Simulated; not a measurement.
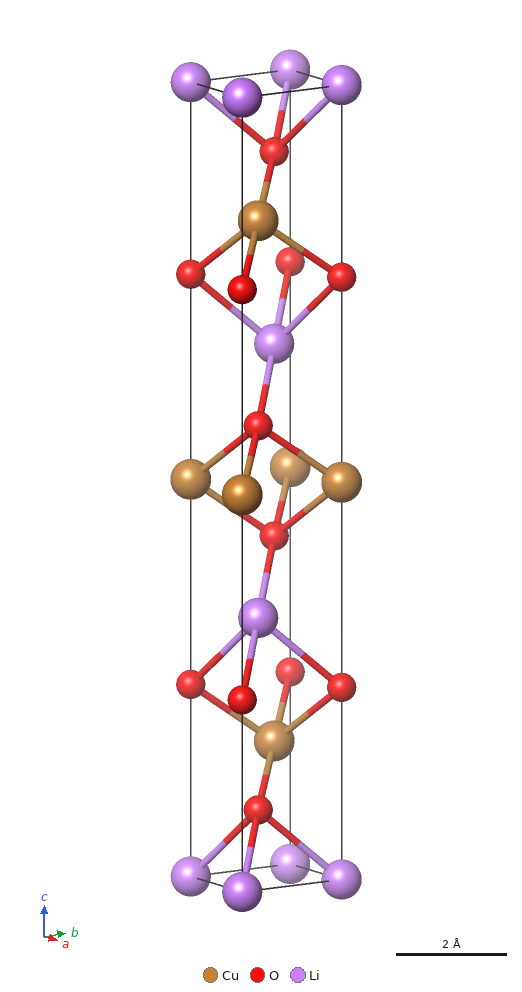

Drawn in the ball-and-stick manner and seen slightly off an axis. One conventional unit cell is framed, with atoms on its boundary repeated. Cell: a = 2.79 Å, b = 2.79 Å, c = 14.54 Å, α = 90.00°, β = 90.00°, γ = 120.00°.

Shown is a generated cell, made by putting these elements into a known structure type (the compound may or may not exist in this form), as it stood before any relaxation. It was run through an electronic-structure code as a DFT input.

Question: Characterise what is shown.

Answer: It has the composition LiCuO2. The atoms follow space group R-3m (No. 166); the Bravais lattice is rhombohedral (trigonal R). Prototype: α-NaFeO₂ type. It has 12 atoms to the cell (3 Li, 3 Cu, 6 O). The Cu atoms are each bonded to six O in an octahedral arrangement at about 1.9 Å. O is coordinated by three Cu and three Li in a distorted octahedral arrangement (about 1.9 Å to Cu, 2.1 Å to Li). Li bonds to six O in a distorted octahedral arrangement at about 2.1 Å. Some metal-metal contacts may not be counted. With all bonds counted the structure is a three-dimensional framework. Leaving out the bonds to Li, what remains is CuO2 layers parallel to (001).

Method used: unnamed code, DFT, PAW plane waves, r2SCAN+U. It ran with a cutoff energy of 500 eV, k-points about 0.34 Å⁻¹ apart, cold smearing of 0.039 eV, U_eff = 5.40 eV on Cu d, inter-site V terms, collinear spins.

Question: Which atoms carry magnetic moments in this run, and how do they order?

Answer: The state reached is ferromagnetic. Sizes: Cu 1.0 μB and O 0.5 μB; net moment 4.0 μB in the run's cell of 8 atoms.

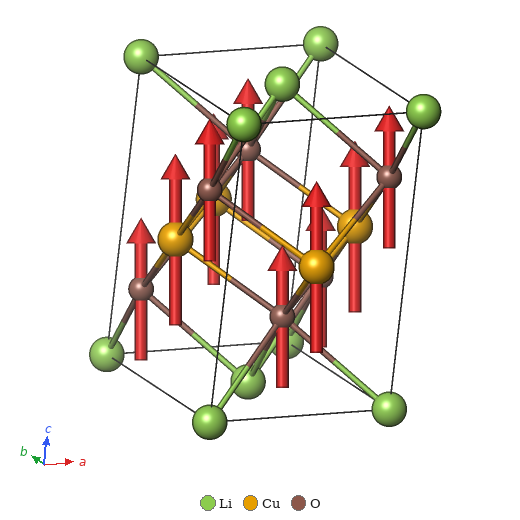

Site moments above 0.25 μB as arrows, small induced ones on non-metal atoms left out (red along the largest or up, blue against, purple across). The run's cell of 8 atoms is drawn in a reduced setting, so axes and origin can differ from the first picture.

Question: Does it come out as a metal, or with a gap?

Answer: A semiconductor at this level, with a gap of 1.34 eV on the k-mesh.

Question: What charge does Bader's analysis assign to each element?

Answer: Li +0.90 e; Cu +1.42 e; O -1.16 e.

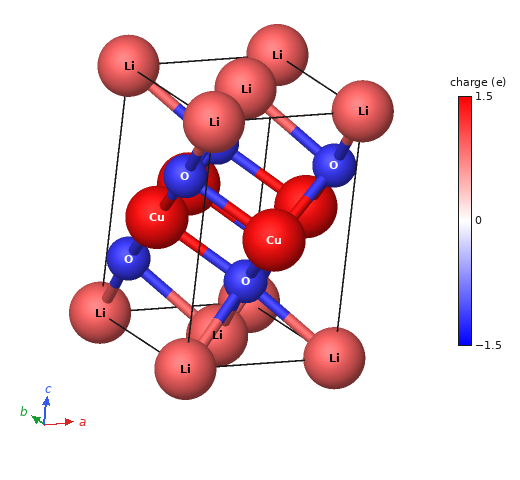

The atoms coloured by those charges. The run's cell of 8 atoms is drawn in a reduced setting, so axes and origin can differ from the first picture.

Question: Does this geometry sit at a stationary point of the energy?

Answer: No. The largest force is 0.69 eV/Å, on O. The pressure is 11.7 GPa, so the cell would expand. The stress isn't hydrostatic: its largest component is 15.8 GPa in size.

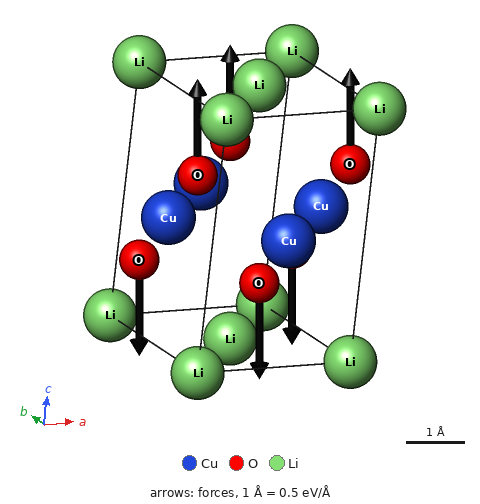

The forces as arrows. The run's cell of 8 atoms is drawn in a reduced setting, so axes and origin can differ from the first picture.

Cost: the run behind this (8 atoms in its input) took 2.6 min (wall time) on one thread (processor not recorded). The program was a development build.
